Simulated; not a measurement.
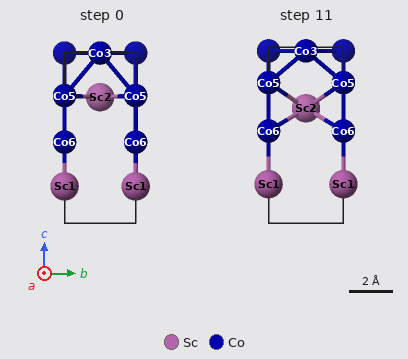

The structure of a crystal of ScCo2 (a generated structure, set up in P4mm) (coarse preliminary run) before (left) and after (right) a relaxation, at one scale.

Style: ball-and-stick. Shown: the cell of the calculation, along the a axis.

These are results of DFT PBE, scalar-relativistic, plane waves, PAW, not measurements.

Input
```yaml
crystal:
  lattice:
    - [3.31719933, 0.0, 0.0]
    - [0.0, 3.31719933, 0.0]
    - [0.0, 0.0, 7.9789512]
  atoms:
    - { symbol: Sc, position: [0.0, 0.0, 0.21486871] }
    - { symbol: Sc, position: [0.5, 0.5, 0.7362047] }
    - { symbol: Co, position: [0.0, 0.5, 0.99450818], spin: 3.0 }
    - { symbol: Co, position: [0.5, 0.0, 0.99450818], spin: 3.0 }
    - { symbol: Co, position: [0.0, 0.0, 0.74557636], spin: 3.0 }
    - { symbol: Co, position: [0.0, 0.0, 0.4736492], spin: 3.0 }
basis:
  ecutwfc: 420
kpoints:
  mp_grid: { grid: [6, 6, 2] }
hamiltonian:
  xc: pbe
scf:
  occupations: { method: gaussian, width: 0.1 }
  lower_state_search: "off"
output:
  forces: true
  stress: true
  eigenvalues: true
  populations: true
magnetization:
  spin_polarized: true
relax:
  adjacent_minimum: "off"
  f_tol: 0.04
  max_steps: 70
  cell: { stress_tol: 0.4 }
```

Run as
```bash
dft run input.yaml --threads 4 --pin off --max-ram 8192MiB --backend cpu --events-out ev --progress --plain --runs-dir out
```

> Summarise the run.

The atom that moves furthest relative to the cell is Sc2 (0.68 Å along −c). By element the largest moves are Sc 0.68 Å, Co 0.44 Å. The volume changes by +13.8 %, with a = b 3.317 → 3.491 Å (+5.2 %), c 7.979 → 8.198 Å (+2.7 %). Among the contacts that change: Sc2–Co3 2.645 → 3.196 Å, Sc2–Co6 3.145 → 2.686 Å, Sc1–Co6 2.065 → 2.481 Å, Sc2–Co5 2.347 → 2.743 Å. Bond angles that change, for instance: Co5–Sc2–Co5 176.3° → 128.3°, Co5–Sc2–Co5 89.9° → 79.0°, Co3–Sc1–Co3 86.7° → 82.8°. The space group stays P4mm (No. 99). The energy falls by 356 meV per atom in 9 accepted moves (11 points after the start). Largest force component: 2.7 eV/Å at the start, 0.019 eV/Å at the end. The pressure goes from 17.41 to 0.00 GPa. At 2 points the geometry stayed and the basis and grid were re-selected for the new cell (energy shift of 3.0 meV per atom at most each time). Cost: 78 s on 4 threads of Intel(R) Xeon(R) Platinum 8375C CPU @ 2.90GHz (Ice Lake) (shared host), peak memory 0.6 GiB.

Limits of the set-up: the k-point mesh may be coarse for a cell with partly filled bands.
